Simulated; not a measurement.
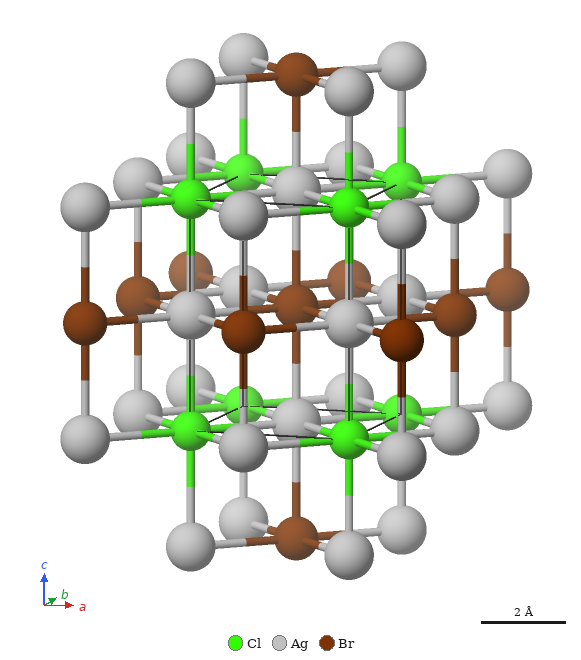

View slightly off an axis, drawn as a ball-and-stick model. Thin lines show the conventional unit cell, with boundary atoms drawn in all their periodic places. Bonds that leave the box are completed with the atoms at their other ends.

Ag2BrCl, space group P4/mmm (No. 123), a = 4.02 Å, b = 4.02 Å, c = 5.65 Å, α = 90.00°, β = 90.00°, γ = 90.00°.

Computational set-up: DFT, r2SCAN, plane waves, PAW, a kinetic-energy cutoff of 500 eV, a 6×6×4 sampling of the Brillouin zone, no spin polarisation.

What does the calculation say: metal or gapped?

A semiconductor at this level, with a gap of 1.18 eV, indirect; the smallest direct gap is 3.44 eV.

What does the calculation give for ε∞?

ε∞ averages 4.9.

The structure comes from a structure type filled with these elements by a generator (whether the compound takes this form wasn't checked). Earlier steps of the study may have refined or changed the cell and positions. The program was used for an electronic-structure calculation on it.

The run behind this (4 atoms in its input) took 2.3 min of wall time on 2 threads of Arm Neoverse V1. The command was `dft run input.yaml --threads 2 --pin off --max-ram 2211MiB --backend cpu --events-out ev --progress --plain --runs-dir out`. The host was shared, so the time is rough. The program was a development build.
